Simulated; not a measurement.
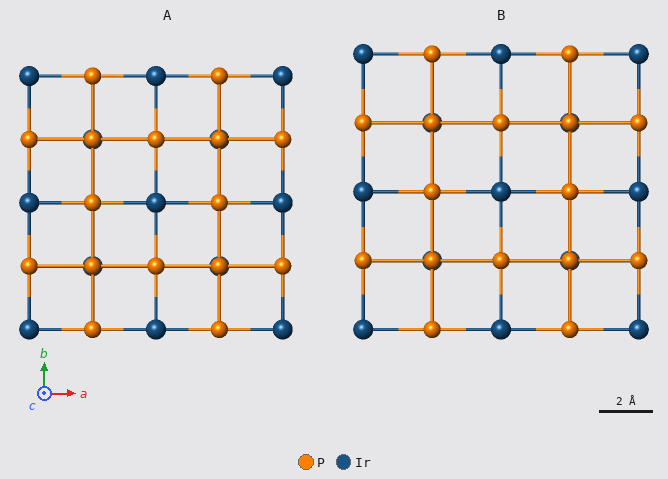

Two geometries of solid P3Ir (a generated structure, set up in Im-3m) (coarse preliminary run), drawn at one scale. One is the start of a relaxation, the other its converged end. The picture is a ball-and-stick view of the conventional cell (2 times the calculation's cell), repeated 2 × 2 × 1 with one cell outlined, seen along the c axis. Lengths and directions refer to the drawn axes.

These are results of DFT PBE, scalar-relativistic, plane waves, PAW, not measurements. Settings: plane-wave cutoff 420 eV; k-point mesh 4 × 4 × 4; occupations gaussian; smearing width 0.1 eV; no spin polarisation; cell and atoms relaxed; force threshold 0.04 eV/Å; at most 70 steps.

Question: Which of the two is the end point?

Answer: Structure A is the relaxed one. No atom moves by more than 0.005 Å relative to the cell. The volume changes by −22.1 %, with a = b = c 5.295 → 4.871 Å (−8.0 %). Near-neighbour distances that change, for instance: P–P 2.647 → 2.436 Å, Ir–P 2.647 → 2.436 Å. The space group stays Im-3m (No. 229). The energy falls by 387 meV per atom in 4 accepted moves (5 points after the start). All forces vanish by symmetry, so only the cell relaxes. The pressure goes from −23.52 to −0.02 GPa. At 1 point the geometry stayed and the basis and grid were re-selected for the new cell (energy shift of 0.8 meV per atom at most each time).

Cost: the PBE cell relaxation behind this (4 atoms in its input) took 7.5 s on one thread of Arm Neoverse V1, with a peak memory of 0.31 GiB. Command: `dft run input.yaml --threads 1 --pin off --max-ram 2048MiB --backend cpu --events-out ev --progress --plain --runs-dir out`. The host was shared with other jobs. The program was a development build.
